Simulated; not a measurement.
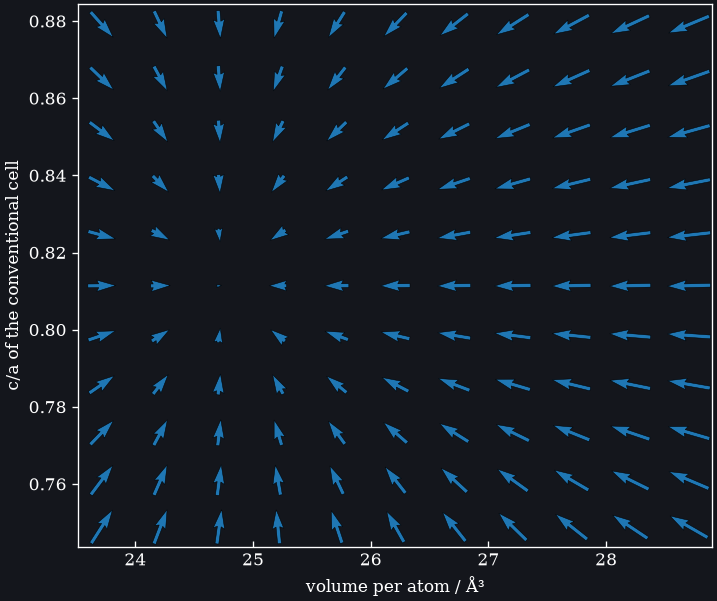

Pa (I4/mmm, No. 139; 1 atom in the cell). The energy is mapped over volume and the cell's shape. The first coordinate is: volume per atom; the second: c/a of the conventional cell. Nothing is relaxed (symmetry fixes all fractional coordinates). Grid: 11 × 11 points. Points are written as (first, second). Open f shells are treated without U or spin-orbit coupling. Method: DFT PBE, scalar-relativistic, plane waves, PAW. Settings: cutoff 420 eV, k-mesh 20×20×20, gaussian smearing 0.15 eV, no spin polarisation.

The picture shows arrows along the force (downhill), their lengths compressed.

**The arrows alone are given. Where is the energy lowest?**

The arrows converge at about (24.75 Å³, 0.811) (read from the interpolated surface).

The energy map of the same scan:

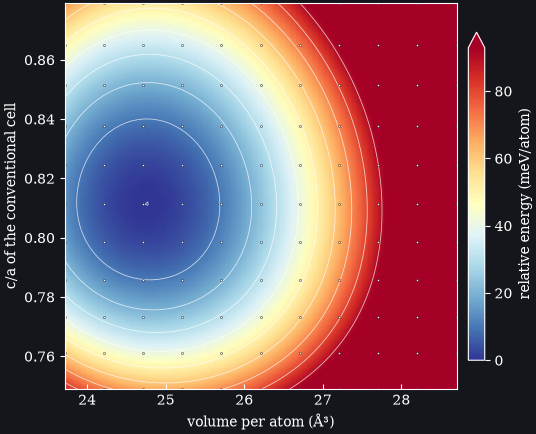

Energies are in meV/atom, from the lowest grid point; between grid points the surface is interpolated.

Timing: a run of the calculation behind this took 9.2 min on 2 threads of Intel Xeon Platinum 8488C (Sapphire Rapids). The command was `dft run input.yaml --threads 2 --pin off --max-ram 5120MiB --backend cpu --events-out ev --progress --plain --runs-dir out`. The host was shared with other jobs. The program was a development build.
